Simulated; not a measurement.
# SrPt$_{2}$: a changed input and its effect

System: SrPt$_{2}$ (Fd-3m, 6 atoms in the cell).
Method of run 1: DFT, PBE, plane waves, PAW, no spin polarisation.

The structure is a generated one, with these elements put on the sites of a known structure type; it need not be a known phase. Text and figures count atoms from 1; the logs count them from 0 in places.

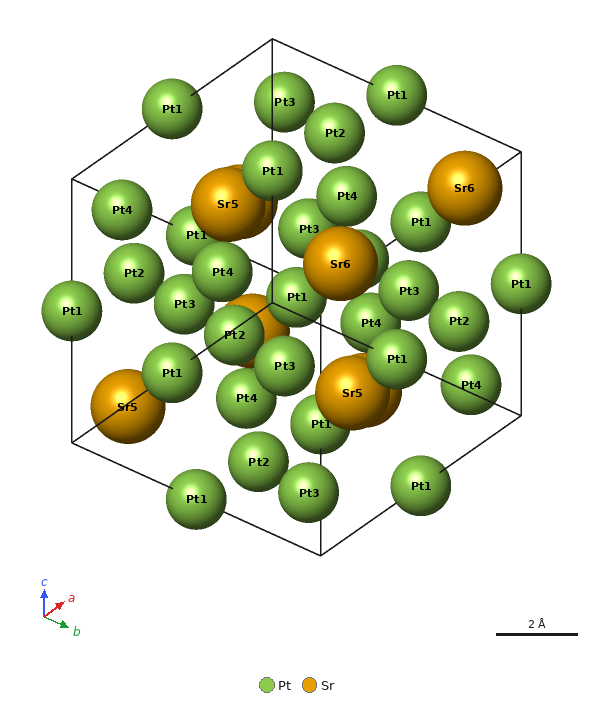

Fig. 1: The structure as given in the input (spheres-only view of the cell 4 times as large as that of the calculation, set on its symmetry axes, seen at an oblique angle; atoms are numbered from 1 in the order of the input).

**The input, run 1**
```yaml
crystal:
  lattice:
    - [0.0, 3.986159, 3.986159]
    - [3.986159, 0.0, 3.986159]
    - [3.986159, 3.986159, 0.0]
  atoms:
    - { symbol: Pt, position: [0.5, 0.5, 0.5] }
    - { symbol: Pt, position: [0.0, 0.5, 0.5] }
    - { symbol: Pt, position: [0.5, 0.5, 0.0] }
    - { symbol: Pt, position: [0.5, 0.0, 0.5] }
    - { symbol: Sr, position: [0.125, 0.125, 0.125] }
    - { symbol: Sr, position: [0.875, 0.875, 0.875] }
  symmetry: { tolerance: 0.0003 }
kpoints:
  mp_grid: { grid: [6, 6, 6], shift: [0, 0, 0] }
magnetization:
  spin_polarized: false
scf:
  occupations: { method: fermi_dirac }
hamiltonian:
  pseudopotentials: { kind: paw }
  xc: pbe
basis:
  ecutwfc: 420
output:
  forces: true
  stress: true
  eigenvalues: true
  write_density: true
  write_potential: true
  elf: true
  volumetric_format: npy
relax:
  max_steps: 40
  cell: {}
```

Launched with:
```bash
dft run input.yaml --threads 1 --pin off --max-ram 2560MiB --backend cpu --events-out ev --progress --plain --runs-dir out
```

Hardware: 1 thread of an Arm (aarch64) CPU, shared host.

**Output, shortened to warnings, some set-up lines, iterations and results (run 1)**
```
Basis set: ecut = 420 eV, 2445 PW (Γ), exchange–correlation on 80×80×80 points (8 copies of the dense FFT grid, shifted against one another)
Symmetry: 48 space group operations
k-points: 16 of 216
Initial density: superposition of atomic densities (neutral atoms: chi_scale 0, normalization atom), corrected by the library's trained network
[...]
SCF iter   1: F=—  HF=-57185.606506 eV  |F-HF|=—  |Δ(HF+E_count)|=         —  Δρ=5.48e-3  dr2=9.34e-3  ethr=1.77e-3  ⟨swp⟩=8.6  Hψ=4077  notcnv=0
SCF iter   2: F=—  HF=-57185.613974 eV  |F-HF|=—  |Δ(HF+E_count)|=   7.47e-3  Δρ=2.99e-3  dr2=5.43e-3  ethr=1.01e-5  ⟨swp⟩=2.9  Hψ=1726  notcnv=0  defer=1
SCF iter   3: F=—  HF=-57185.613431 eV  |F-HF|=—  |Δ(HF+E_count)|=   5.42e-4  Δρ=1.25e-3  dr2=1.26e-3  ethr=5.90e-6  ⟨swp⟩=1.0  Hψ=877  notcnv=0  defer=1
SCF iter   4: F=—  HF=-57185.613245 eV  |F-HF|=—  |Δ(HF+E_count)|=   1.86e-4  Δρ=1.67e-4  dr2=1.22e-4  ethr=1.36e-6  ⟨swp⟩=1.5  Hψ=959  notcnv=0  defer=1
SCF iter   5: F=—  HF=-57185.613217 eV  |F-HF|=—  |Δ(HF+E_count)|=   2.81e-5  Δρ=9.03e-5  dr2=3.84e-5  ethr=1.32e-7  ⟨swp⟩=1.6  Hψ=893  notcnv=0  defer=1
[... 36 lines ...]
SCF iter   4: F=—  HF=-57185.666751 eV  |F-HF|=—  |Δ(HF+E_count)|=   3.57e-9  Δρ=6.72e-7  dr2=2.40e-10  ethr=2.39e-12  ⟨swp⟩=2.0  Hψ=1624  notcnv=0
SCF iter   5: F=-57185.666751 eV  HF=-57185.666751 eV  |F-HF|=2.18e-11  |Δ(HF+E_count)|=  1.53e-10  Δρ=1.12e-7  dr2=1.31e-11  ethr=1.00e-12  ⟨swp⟩=1.0  Hψ=896  notcnv=0
SCF iter   6: F=-57185.666751 eV  HF=-57185.666751 eV  |F-HF|=7.28e-12  |Δ(HF+E_count)|=  1.46e-11  Δρ=2.55e-8  dr2=1.33e-12  ethr=1.00e-12  ⟨swp⟩=6.0  Hψ=4210  notcnv=0
SCF 5 converged in 6 iterations: F = -57185.666751 eV  dr2 = 1.33e-12
relax step   5: F+E_penalty+E_count = -57185.66675094 eV  Δ(F+E_penalty+E_count) = +1.116e-3 eV  max|allowed force component| = 3.559e-17 eV/Å  Δτ_max = 0.0000 Å  P = +0.000 …
basis re-selected at this cell: Δ(F+E_penalty+E_count) = +1.116e-3 eV, ΔP = +0.006 GPa vs the last step (what re-selecting the basis moved, of the pressure what is left beyond the Pulay correction that the steps carried, after the strain that the cell walked since its last selection, with what the …
SCF converged after 6 iterations
Free energy (F): -57185.666751 eV
Harris-Foulkes:  -57185.666751 eV  (|F-HF|=7.28e-12)
Internal energy: -57185.538754 eV  (E = F + TS)
E sigma→0 (E₀):  -57185.602752 eV
Entropy (-TS):   -0.127997 eV (-21.333 meV/atom)
Fermi energy:    16.145157 eV
--- Per-component energies (eV) ---
  E_band       = -1032.888489
  E_kinetic    = 3047.986363
  E_local      = -9804.447931  (includes V_loc(G=0)·N_el)
  E_nonlocal   = 1202.638908
  E_hartree    = 3649.700866
  E_xc         = -1397.320454
  E_vxc        = -1539.925700  (∫ρ·V_xc dr)
  E_paw        = -43206.196804  (= ΣΔE_a)
  E_vpaw       = -1238.542720  (= ΣTr[D̂ρ^β])
  E_aug_tail   = 0.000785  (compensation charges beyond the density's cutoff)
  E_ewald      = -10677.900487
  E_smearing   = -0.127997  (= −TS)
  E_closure    = 0.000000  (closes the sum)
  Σ components = -57185.666751   (vs F -57185.666751, Δ=0.00e0)
--- Forces (eV/Å), atoms counted from 1 ---
  atom   1  Pt     0.00000000    -0.00000000     0.00000000
  atom   2  Pt     0.00000000    -0.00000000     0.00000000
  atom   3  Pt     0.00000000    -0.00000000    -0.00000000
  atom   4  Pt     0.00000000     0.00000000    -0.00000000
  atom   5  Sr     0.00000000    -0.00000000    -0.00000000
  atom   6  Sr     0.00000000     0.00000000     0.00000000
  max |Σ_I F_I| component: 2.76e-17 eV/Å
--- Stress (GPa, compression-positive) ---
        0.000392       0.000000       0.000000
        0.000000       0.000392       0.000000
        0.000000       0.000000       0.000392
  P = ⅓ Tr σ = 0.0004 GPa (0.004 kbar)
--- Relaxed structure (4 steps of the walk, 3 accepted, 1 SCFs on fresh bases) ---
  F+E_penalty+E_count = -57185.66675094 eV   max|allowed force component| = 3.559e-17 eV/Å   (the final SCF, on the basis selected at the relaxed cell)
  cell:  # Å, volume = 122.2972 Å³
    - [2.3566095056757417e-34, 3.939690918057956, 3.939690918057956]
    - [3.939690918057956, -2.6113781073205213e-34, 3.939690918057956]
    - [3.939690918057956, 3.939690918057956, 8.916901057567282e-35]
[...]
```

The input of run 2 differs as follows (lines with − go, lines with + come):
```diff
-  mp_grid: { grid: [6, 6, 6], shift: [0, 0, 0] }
+  mp_grid: { grid: [4, 4, 4], shift: [0, 0, 0] }
-  occupations: { method: fermi_dirac }
+  occupations: { method: tetrahedron_uncorrected }
```

How does run 2 compare with run 1?

The energy of run 2 (smearing taken to zero) is 10.4 meV per atom higher, the joint effect of these numerical settings. The number of SCF iterations is the same. The irreducible k-points go from 16 to 8.

**Output, shortened to warnings, some set-up lines, iterations and results (run 2)**
```
Warning: relax: with tetrahedron occupations the Hellmann–Feynman forces and the energy need not agree along the walk (scf.occupations.method in the input reference, under Limitations); prefer a smearing scheme for the relaxation and re-run the relaxed geometry with tetrahedron occupations for the final energies/DOS
Basis set: ecut = 420 eV, 2445 PW (Γ), exchange–correlation on 80×80×80 points (8 copies of the dense FFT grid, shifted against one another)
Symmetry: 48 space group operations
k-points: 8 of 64
Initial density: superposition of atomic densities (neutral atoms: chi_scale 0, normalization atom), corrected by the library's trained network
[...]
SCF iter   1: F=—  HF=-57185.481600 eV  |F-HF|=—  |Δ(HF+E_count)|=         —  Δρ=7.55e-3  dr2=1.64e-2  ethr=1.77e-3  ⟨swp⟩=8.0  Hψ=1977  notcnv=0  defer=2
SCF iter   2: F=—  HF=-57185.489349 eV  |F-HF|=—  |Δ(HF+E_count)|=   7.75e-3  Δρ=3.85e-3  dr2=8.29e-3  ethr=1.79e-5  ⟨swp⟩=2.9  Hψ=823  notcnv=0  defer=26
SCF iter   3: F=—  HF=-57185.488091 eV  |F-HF|=—  |Δ(HF+E_count)|=   1.26e-3  Δρ=1.50e-3  dr2=1.30e-3  ethr=9.02e-6  ⟨swp⟩=2.4  Hψ=525  notcnv=0  defer=26
SCF iter   4: F=—  HF=-57185.487796 eV  |F-HF|=—  |Δ(HF+E_count)|=   2.95e-4  Δρ=2.20e-4  dr2=6.82e-5  ethr=1.41e-6  ⟨swp⟩=2.5  Hψ=673  notcnv=0  defer=26
SCF iter   5: F=—  HF=-57185.487781 eV  |F-HF|=—  |Δ(HF+E_count)|=   1.51e-5  Δρ=8.89e-5  dr2=2.64e-5  ethr=7.41e-8  ⟨swp⟩=2.1  Hψ=669  notcnv=0  defer=26
[... 36 lines ...]
SCF iter   4: F=—  HF=-57185.540499 eV  |F-HF|=—  |Δ(HF+E_count)|=  1.53e-10  Δρ=1.16e-6  dr2=2.53e-9  ethr=6.68e-12  ⟨swp⟩=3.2  Hψ=746  notcnv=0
SCF iter   5: F=—  HF=-57185.540499 eV  |F-HF|=—  |Δ(HF+E_count)|=  8.73e-11  Δρ=6.47e-7  dr2=6.40e-10  ethr=2.75e-12  ⟨swp⟩=3.4  Hψ=651  notcnv=0
SCF iter   6: F=-57185.540499 eV  HF=-57185.540499 eV  |F-HF|=2.18e-11  |Δ(HF+E_count)|=  5.09e-11  Δρ=1.56e-7  dr2=5.06e-11  ethr=1.00e-12  ⟨swp⟩=5.0  Hψ=2496  notcnv=0
SCF 5 converged in 6 iterations: F = -57185.540499 eV  dr2 = 5.06e-11
relax step   5: F+E_penalty+E_count = -57185.54049853 eV  Δ(F+E_penalty+E_count) = +8.181e-4 eV  max|allowed force component| = 1.311e-17 eV/Å  Δτ_max = 0.0000 Å  P = +0.002 …
basis re-selected at this cell: Δ(F+E_penalty+E_count) = +8.181e-4 eV, ΔP = +0.004 GPa vs the last step (what re-selecting the basis moved, of the pressure what is left beyond the Pulay correction that the steps carried, after the strain that the cell walked since its last selection, with what the …
SCF converged after 6 iterations
Free energy (F): -57185.540499 eV
Harris-Foulkes:  -57185.540499 eV  (|F-HF|=2.18e-11)
Internal energy: -57185.534114 eV  (E = F + TS)
E sigma→0 (E₀):  -57185.540499 eV
Entropy (-TS):   -0.006385 eV (-1.064 meV/atom)
Fermi energy:    16.167674 eV
--- Per-component energies (eV) ---
  E_band       = -1033.226917
  E_kinetic    = 3048.200309
  E_local      = -9806.762951  (includes V_loc(G=0)·N_el)
  E_nonlocal   = 1202.783794
  E_hartree    = 3650.573338
  E_xc         = -1397.311074
  E_vxc        = -1539.913279  (∫ρ·V_xc dr)
  E_paw        = -43206.293763  (= ΣΔE_a)
  E_vpaw       = -1238.682259  (= ΣTr[D̂ρ^β])
  E_aug_tail   = 0.000785  (compensation charges beyond the density's cutoff)
  E_ewald      = -10676.724551
  E_smearing   = -0.006385  (= −TS)
  E_closure    = 0.000000  (closes the sum)
  Σ components = -57185.540499   (vs F -57185.540499, Δ=0.00e0)
--- Forces (eV/Å), atoms counted from 1 ---
  atom   1  Pt     0.00000000    -0.00000000    -0.00000000
  atom   2  Pt     0.00000000    -0.00000000    -0.00000000
  atom   3  Pt     0.00000000    -0.00000000    -0.00000000
  atom   4  Pt     0.00000000    -0.00000000    -0.00000000
  atom   5  Sr     0.00000000     0.00000000    -0.00000000
  atom   6  Sr    -0.00000000     0.00000000     0.00000000
  max |Σ_I F_I| component: 5.49e-18 eV/Å
--- Stress (GPa, compression-positive) ---
        0.002129       0.000000       0.000000
        0.000000       0.002129       0.000000
        0.000000       0.000000       0.002129
  P = ⅓ Tr σ = 0.0021 GPa (0.021 kbar)
--- Relaxed structure (4 steps of the walk, 3 accepted, 1 SCFs on fresh bases) ---
  F+E_penalty+E_count = -57185.54049853 eV   max|allowed force component| = 1.311e-17 eV/Å   (the final SCF, on the basis selected at the relaxed cell)
  cell:  # Å, volume = 122.3376 Å³
    - [3.694144726407216e-34, 3.9401248362001704, 3.9401248362001704]
    - [3.9401248362001704, -9.553822587258362e-35, 3.9401248362001704]
[...]
```

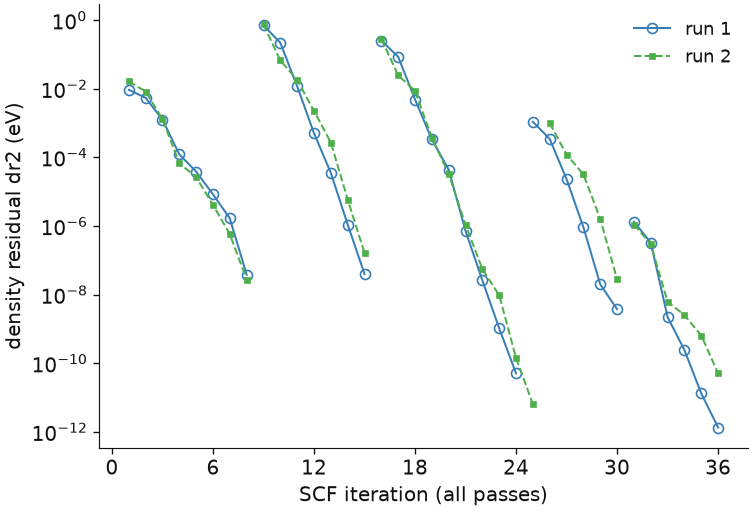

Fig. 2: Convergence of the two runs: density residual dr2 against the SCF iteration. A break in a curve parts two SCF passes. Run 1 takes 36 iterations in all, and run 2 takes 36.

**The two runs side by side**

| quantity | run 1 | run 2 |
| --- | --- | --- |
| outcome | converged | converged |
| free energy per atom (eV) | −9530.9445 | −9530.9234 |
| energy per atom, smearing taken to zero (eV) | −9530.9338 | −9530.9234 |
| pressure (GPa) | 0.00 | 0.00 |
| volume per atom (Å³) | 20.38 | 20.39 |
| largest force (eV/Å) | 0.000 | 0.000 |
| SCF iterations | 36 | 36 |
| irreducible k-points | 16 | 8 |
| wall time (shared host) | 34 s | 16 s |

For both runs: Spin–orbit coupling is left out, which matters for Pt.
